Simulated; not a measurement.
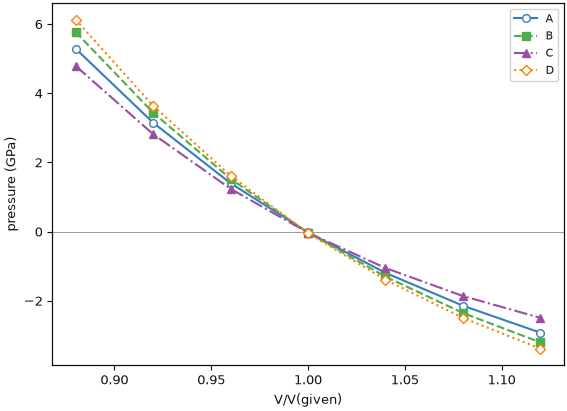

The plot gives the computed pressure against V/V(given), with one curve for each functional, for Mg (space group P6/mmm). The labels are replaced by letters. In alphabetical order the cases are: BLYP; LDA; PBEsol; RPBE.

Method: plane-wave DFT, scalar-relativistic PAW made under PBE with cores redone for the functional, no dispersion; the given relaxed cell is scaled uniformly, energy at zero smearing counts from the unscaled cell, pressure at the given Fermi-Dirac smearing is positive in compression. All runs: no spin polarisation.

- wave cutoff: 420 eV
- smearing width: 0.1 eV

Q: Which letter stands for which functional?

A: A: RPBE; B: PBEsol; C: BLYP; D: LDA.

Time and hardware: 28 timed runs behind this took 1.3 to 4.1 s of wall time each (median 1.9 s), on 2 threads of various AMD EPYC, Arm Neoverse and Intel Xeon processors. Shared hosts; development build.
